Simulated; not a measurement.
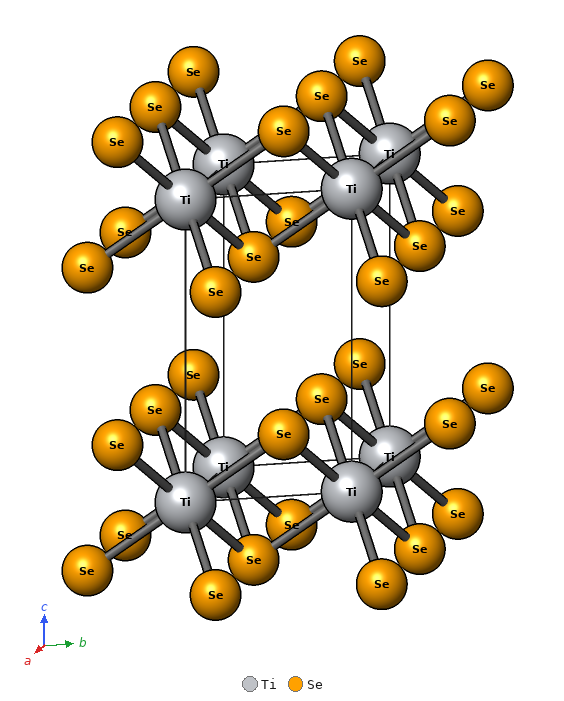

Structure drawing (ball-and-stick), viewed slightly off an axis. Lines trace the edges of the conventional unit cell. The bonded neighbours beyond the faces are included. Cell: a = 3.56 Å, b = 3.56 Å, c = 6.33 Å, α = 90.00°, β = 90.00°, γ = 120.00°.

The structure was taken from a structure type known for this compound. Earlier steps of the study, as a rule a relaxation of our own, may have changed the cell and positions, so they can lie some per cent off the listed ones. It went into a calculation with the program.

Q: In words:

A: The solid is TiSe2. Space group: P-3m1 (No. 164). Lattice: primitive hexagonal. The arrangement is known as cadmium iodide (CdI₂, 1T) type. With Z = 1, the cell contains 1 Ti, 2 Se. The neighbours of Ti are six Se in an octahedral arrangement at about 2.6 Å. Se bonds to three Ti in a trigonal pyramidal arrangement at about 2.6 Å. The contacts within bonding distance build TiSe2 layers parallel to (001).

Setup: DFT r2SCAN, scalar-relativistic, plane waves, PAW; E_cut = 500 eV, Brillouin-zone sampling on a 12×12×6 mesh, Gaussian smearing of 0.05 eV, no spin polarisation.

Q: Predict the gap.

A: No gap: in this calculation bands cross the Fermi level.

Q: What net charge does each kind of atom have (Bader)?

A: Ti +1.72 e; Se -0.86 e.

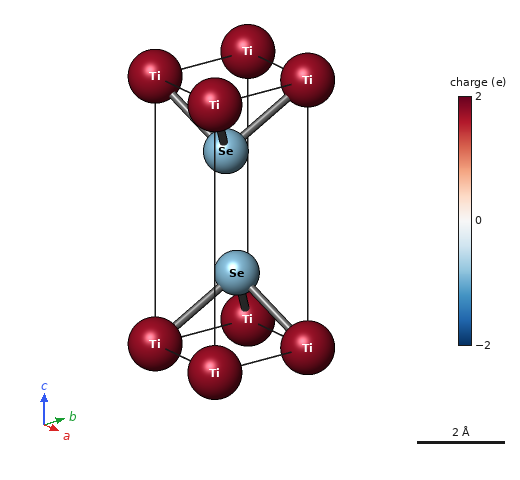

The atoms coloured by those charges. The run's cell of 3 atoms is drawn.

Q: Is the structure relaxed at this level of theory?

A: Yes. All forces vanish to within 0.01 eV/Å. The pressure is -0.1 GPa, close to zero.

The r2SCAN single point behind this (3 atoms in its input) took 22 s of wall time on 4 threads of AMD EPYC 7R43 (Zen 3), with a peak memory of 0.92 GiB. The command was `dft run input.yaml --threads 4 --pin off --max-ram 7168MiB --backend cpu --events-out ev --progress --plain --runs-dir out`. The host was shared with other jobs. The program was a development build.
